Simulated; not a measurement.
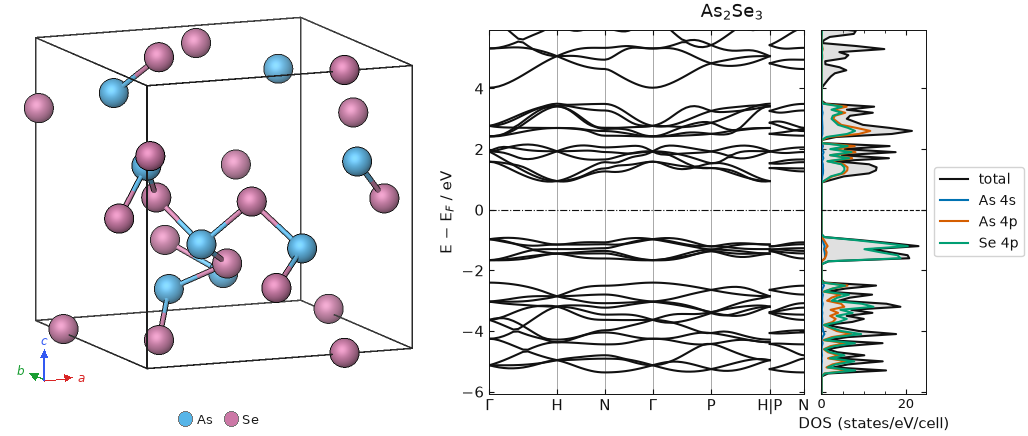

Band structure and density of states, beside the structure. Energies are counted from the Fermi level. The partial curves are projected on Löwdin-orthogonalised atomic shells.

The material is As₂Se₃, space group I2_13, 10 atoms in the cell.

Method: DFT PBE, scalar-relativistic, plane waves, PAW, no spin polarisation, 4×4×4 k mesh, 420 eV cutoff, Gaussian smearing of 0.02 eV.

Is there a gap? Give its size, its kind and where the band edges lie.

The bands leave a gap. The gap along this path is 1.85 eV and indirect, from the valence-band top between Γ and H to the conduction-band bottom between Γ and H; the smallest direct gap is 2.03 eV, between Γ and H.

What are the direct gaps at Γ, H and P?

The direct gaps are 2.56 eV at Γ, 2.09 eV at H and 2.58 eV at P.

The structure is an invented one, so it need not be a known or stable phase.

Run time: the PBE single point behind this (10 atoms in its input) needed 2.8 min of wall time on 4 threads of Arm Neoverse V1, with a peak memory of 3 GiB. The host was shared, so the time is rough. The program was a development build.
